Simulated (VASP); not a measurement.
```
CELL_PARAMETERS angstrom
4.18519 0.00000 0.00000
0.00000 4.18519 0.00000
0.00000 0.00000 2.66884
ATOMIC_POSITIONS crystal
Si 0.00000 0.00000 0.00000
Si 0.50000 0.50000 0.50000
O 0.30610 0.30610 0.00000
O 0.19390 0.80610 0.50000
O 0.80610 0.19390 0.50000
O 0.69390 0.69390 0.00000
```

Space group P4₂/mnm; started from the rutile prototype, which need not be the ambient phase; computed pressure about 3 GPa in this cell.

Level of theory: DFT, PBEsol, plane waves, PAW in VASP 6.6.1.

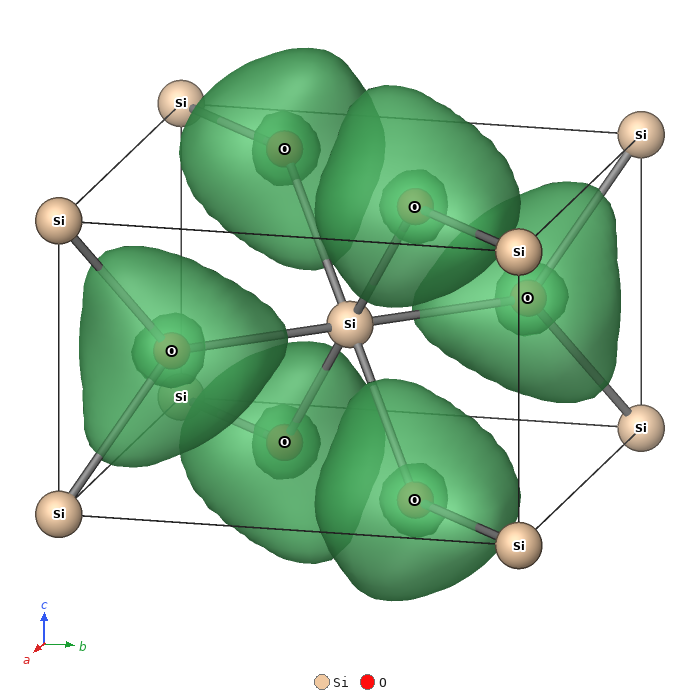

SiO2. Isosurface of the electron localisation function at 0.65 (green), seen slightly off an axis. Core shells and regions of very low density are left out. Sticks mark near contacts.

In a PAW calculation such maps are meaningful between the atoms, not at the nuclei.

Where are the electrons localised?

Answer. At this value the surface marks out four regions on O in which the atom's valence shell and bonds are merged, counted in one cell of 6 atoms. Any copies at cell faces, edges or corners count once.

Values along some short contacts:
Si–O (1.76 Å): the ELF peaks at about 0.85 between the atoms. Si–O (1.81 Å): the ELF peaks at about 0.90 between the atoms.

Does the calculation make it a metal, or give it a gap?

Answer. It is gapped, with a Kohn–Sham gap of 5.5 eV at the computed k-points, an upper bound to the gap of this method.

Cost: the PBEsol single point behind this (6 atoms in its input) took 40 s on one MPI rank of Intel Xeon Platinum 8488C. Command: `mpirun -np 1 vasp_std`. The host was shared, so the time is rough.
